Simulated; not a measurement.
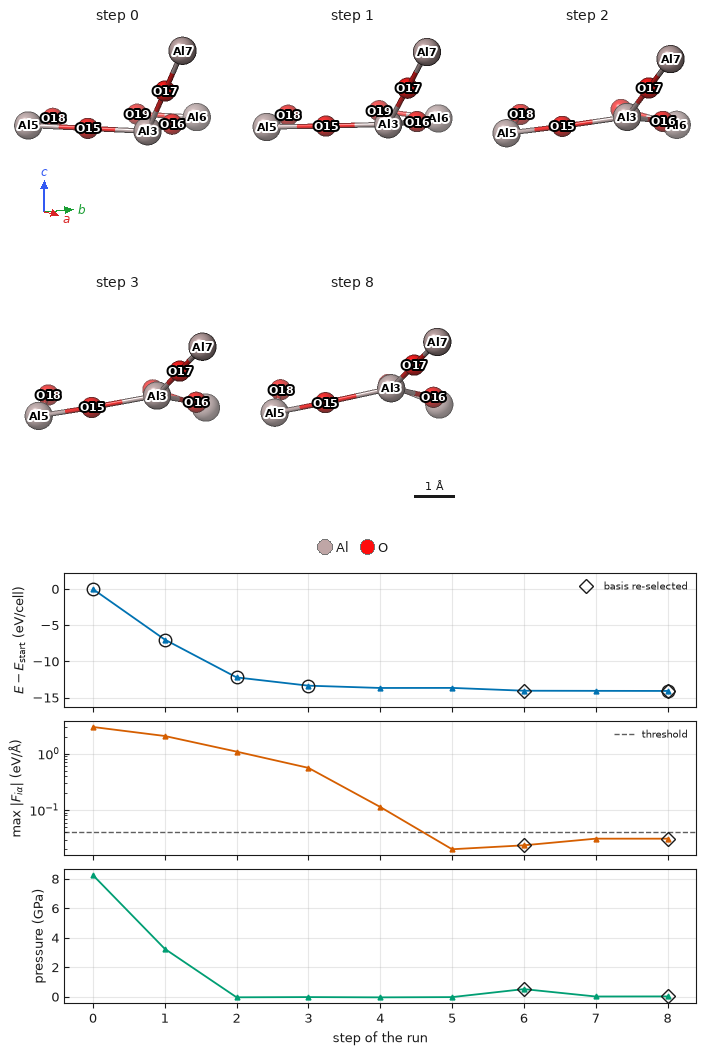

Frames of a relaxation of a crystal of Al₂O₃ (a generated structure, set up in I4_1/amd) (coarse preliminary run), marked on the history of the run. A ball-and-stick model of the atoms within 4.2 Å of the atom that moves most (axes of the conventional cell (2 times the calculation's cell)), seen slightly off an axis. Lengths and directions refer to the drawn axes.

Method: DFT PBE, scalar-relativistic, plane waves, PAW.

Input
```yaml
crystal:
  lattice:
    - [-6.85289838, 6.85289838, 4.56505117]
    - [6.85289838, -6.85289838, 4.56505117]
    - [6.85289838, 6.85289838, -4.56505117]
  atoms:
    - { symbol: Al, position: [0.83326842, 6.0e-08, 0.83326836] }
    - { symbol: Al, position: [0.1667317, 6.0e-08, 0.16673164] }
    - { symbol: Al, position: [0.75000006, 0.4167317, 0.66673164] }
    - { symbol: Al, position: [0.75000006, 0.08326842, 0.33326836] }
    - { symbol: Al, position: [0.5832683, 0.24999994, 0.33326836] }
    - { symbol: Al, position: [0.91673158, 0.24999994, 0.66673164] }
    - { symbol: Al, position: [0.99999994, 0.8332683, 0.83326836] }
    - { symbol: Al, position: [0.99999994, 0.16673158, 0.16673164] }
    - { symbol: O, position: [0.875, 0.125, 0.75] }
    - { symbol: O, position: [0.91663418, 0.91663418, 0.83326836] }
    - { symbol: O, position: [0.91663418, 0.08336582, 0.0] }
    - { symbol: O, position: [0.375, 0.125, 0.25] }
    - { symbol: O, position: [0.08336582, 0.91663418, 0.0] }
    - { symbol: O, position: [0.08336582, 0.08336582, 0.16673164] }
    - { symbol: O, position: [0.66663418, 0.33336582, 0.5] }
    - { symbol: O, position: [0.83336582, 0.33336582, 0.66673164] }
    - { symbol: O, position: [0.875, 0.625, 0.75] }
    - { symbol: O, position: [0.66663418, 0.16663418, 0.33326836] }
    - { symbol: O, position: [0.83336582, 0.16663418, 0.5] }
    - { symbol: O, position: [0.875, 0.125, 0.25] }
basis:
  ecutwfc: 420
kpoints:
  mp_grid: { grid: [2, 2, 2] }
hamiltonian:
  xc: pbe
scf:
  occupations: { method: gaussian, width: 0.1 }
  lower_state_search: "off"
output:
  forces: true
  stress: true
  eigenvalues: true
relax:
  adjacent_minimum: "off"
  f_tol: 0.04
  max_steps: 70
  cell: { stress_tol: 0.4 }
```

Run as
```bash
dft run input.yaml --threads 1 --pin off --max-ram 2560MiB --backend cpu --events-out ev --progress --plain --runs-dir out
```

> Describe the path.

The largest moves relative to the cell, 0.46 Å, are those of 8 atoms (Al1, Al2, Al3, Al4 and others). Al3 goes along [−1 0 2]. Largest moves by element: Al 0.46 Å, O 0.31 Å. The drawn cell changes as follows: a = b 13.706 → 14.942 Å (+9.0 %), c 9.130 → 9.044 Å (−0.9 %); the volume changes by +17.7 %. Some distances before and after: Al3–O15 1.616 → 1.696 Å, Al3–O17 1.614 → 1.681 Å. Among the angles between lasting bonds that change: Al3–O16–Al6 180.0° → 146.1°, O15–Al3–O16 90.0° → 119.5°. The space group stays I4_1/amd (No. 141). Over 6 accepted moves (8 points after the start) the energy falls by 14.066 eV per cell of the calculation. The largest force component goes from 3 to 0.031 eV/Å. The pressure goes from 8.26 to 0.03 GPa. At 2 points the geometry stayed and the basis and grid were re-selected for the new cell (energy shift of 0.390 eV per cell of the calculation at most each time). The run took 46 s on 1 thread of AMD EPYC 9R45 96-Core Processor (Zen 5), on a shared host, peak memory 1.1 GiB. Energy changes below include the shifts from bases selected anew. From step 0 to 1: Al atoms move most (0.13 Å), volume +11.5 %, energy −6.971 eV per cell of the calculation. From step 1 to 2: Al atoms move most (0.20 Å), volume +8.3 %, energy −5.226 eV per cell of the calculation. From step 2 to 3: Al atoms move most (0.08 Å), volume −3.8 %, energy −1.141 eV per cell of the calculation. From step 3 to 8: O atoms move most (0.07 Å), volume +1.3 %, energy −0.728 eV per cell of the calculation.

```csv
step,"E − E(0), meV/atom","largest force component, eV/Å","pressure, GPa","volume, Å³/atom",note
0,0.00,2.9688,8.26,42.877,
1,-348.53,2.0548,3.26,47.823,
2,-609.83,1.0856,-0.03,51.815,
3,-666.86,0.5594,-0.02,49.824,
4,-682.71,0.1134,-0.04,49.175,
5,-682.26,0.0202,-0.02,49.840,
6,-701.74,0.0237,0.52,49.840,"same geometry, new basis"
7,-702.65,0.0311,0.02,50.481,
8,-703.28,0.0310,0.03,50.481,"same geometry, new basis"
```
